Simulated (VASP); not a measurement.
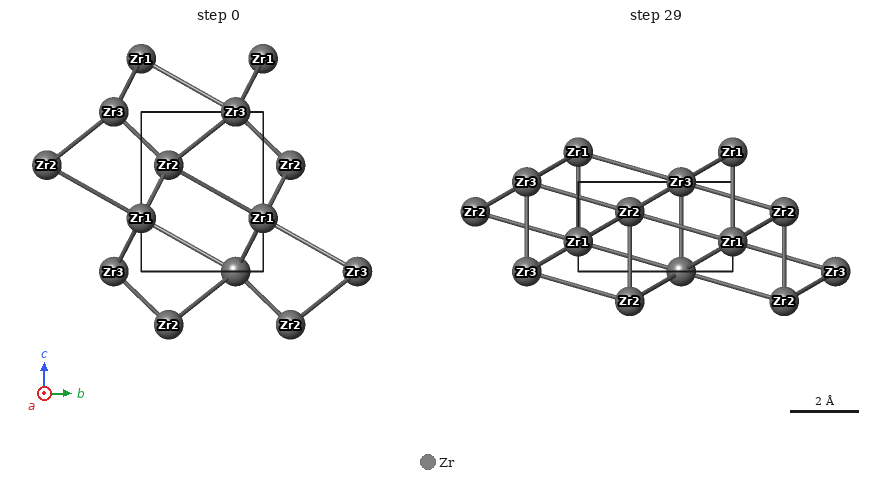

The structure of crystalline Zr (a generated structure, set up in P3_121) before (left) and after (right) a relaxation, at one scale.

Style: ball-and-stick. Shown: the cell of the calculation, along the a axis.

The run lets cell and atoms move.

Theory: VASP 6.6.1, Kohn-Sham DFT of a periodic cell, PBEsol, VASP PAW PBE potentials, recommended.

The input:
```
PREC     = Accurate       # precision mode
ENCUT    = 600            # plane-wave cutoff, eV
EDIFF    = 1E-7           # SCF threshold, eV
ISMEAR   = 0              # smearing method
SIGMA    = 0.1            # smearing width, eV
LREAL    = False          # projectors in reciprocal space
LASPH    = True           # aspherical terms in the spheres
NELM     = 100            # most SCF steps
ALGO     = Fast           # electronic algorithm
ISIF     = 3              # what is computed and relaxed
LWAVE    = False          # write WAVECAR
LCHARG   = False          # write CHGCAR
GGA      = PS             # functional
IBRION   = 2              # ionic algorithm
NSW      = 90             # ionic steps
EDIFFG   = -0.04          # ionic threshold
```

Run as
```bash
cat potpaw_PBE.64/Zr_sv/POTCAR > POTCAR
mpirun -np 1 vasp_std > vasp.out
```

**What changed between the two?**

After 29 geometry steps the energy has fallen by 1730 meV per atom. The largest force component goes from 4.2 to 0.0054 eV/Å. The pressure goes from 6.89 to −0.12 GPa. The largest moves relative to the cell, 0.57 Å, are those of Zr1, Zr2 and Zr3. Zr2 goes along +b. The volume changes by −9.8 %, with a = b 4.183 → 5.303 Å (+26.8 %), c 4.746 → 2.663 Å (−43.9 %). Some distances before and after: Zr1–Zr1 4.746 → 2.663 Å, Zr1–Zr2 2.274 → 3.189 Å, Zr1–Zr2 (another image) 3.292 → 3.187 Å. Bond angles that change, for instance: Zr2–Zr1–Zr3 103.1° → 67.4°, Zr2–Zr1–Zr2 78.9° → 112.6°, Zr2–Zr1–Zr3 99.0° → 67.4°. The space group (tolerance 0.01 Å) goes from P3_121 (No. 152) to R-3m (No. 166). At step 7 the optimiser overshot: the energy rose above the start, and later steps came back. It ran on 1 thread of Intel(R) Xeon(R) Platinum 8375C CPU @ 2.90GHz (Ice Lake), on a shared host.

Time and hardware: the PBEsol cell relaxation behind this (3 atoms in its input) took 42 min (wall time) on one MPI rank of Intel Xeon Platinum 8375C (Ice Lake). The machine was shared with other jobs.
